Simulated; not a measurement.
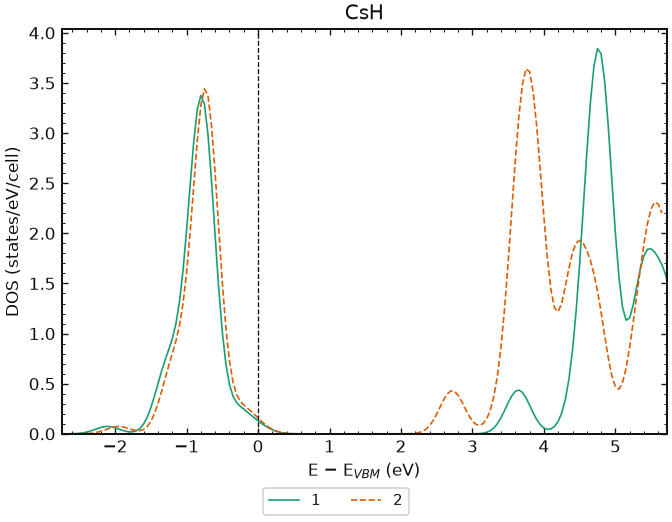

Total densities of states of CsH, space group Pm-3m (No. 221), 2 atoms in the cell, CsCl type, by two methods on the same cell. The curves are built from the levels of the k mesh with Gaussians 0.4 eV wide, which also blur the band edges. Each is counted from its own valence-band top.

Q: Which curve is which? The methods: PBE, HSE06.

A: 1 is HSE06; 2 is PBE. HSE06 gives a gap of 3.62 eV and PBE gives a gap of 2.68 eV.

Settings. HSE06: DFT, HSE06, plane waves, PAW, no spin polarisation, 4×4×4 k mesh, 420 eV cutoff. PBE: DFT, PBE, plane waves, PAW, no spin polarisation, 4×4×4 k mesh, 420 eV cutoff.

Timing: of two timed runs behind this (inputs of 2 atoms), the shorter needed 0.59 s of wall time and the longer 9.7 s, on 4 threads of Arm Neoverse N1. The hosts were shared, and the program was a development build.
